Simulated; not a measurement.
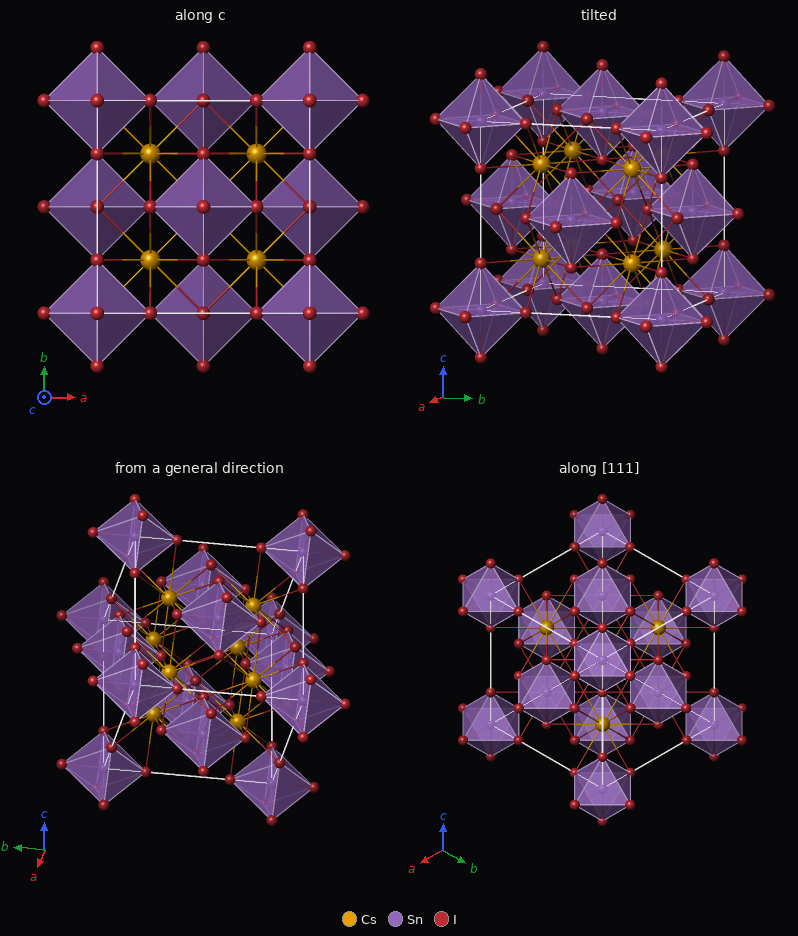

Polyhedral representation of a periodic structure, projected along the c axis, slightly off an axis, from a general direction and along [111]. The outline marks the conventional unit cell. Some neighbours outside the box are added.

The bonds drawn are Cs–I up to 4.98 Å, I–Sn up to 3.61 Å (cut-off distances).

The composition is Cs₂SnI₆.

Question: Give the coordination environment of I.

Answer: Four Cs and one Sn in a distorted square pyramidal arrangement.

Question: Describe the environment of the Sn atoms.

Answer: Each Sn has six I in an octahedral arrangement.

Question: What is the topology of the bonding, in broad terms?

Answer: With all bonds counted the structure is a three-dimensional framework. Leaving out the bonds to Cs, what remains is separate SnI6 groups.

Question: What are the polyhedra, and do they share corners, edges or faces?

Answer: The polyhedra are SnI6 octahedra; they share no atoms with one another.

The starting point was a structure as deposited in the Crystallography Open Database. Earlier steps of the study may have refined or changed the cell and positions. The program was used for an electronic-structure calculation on it.

Cost: the run behind this (9 atoms in its input) took 3 min (wall time) on 4 threads of AMD EPYC (Zen 3), with a peak memory of 3.8 GiB. The command was `dft run input.yaml --threads 4 --pin off --max-ram 8192MiB --backend cpu --events-out ev --progress --plain --runs-dir out`. The host was shared, so the time is rough. The program was a development build.
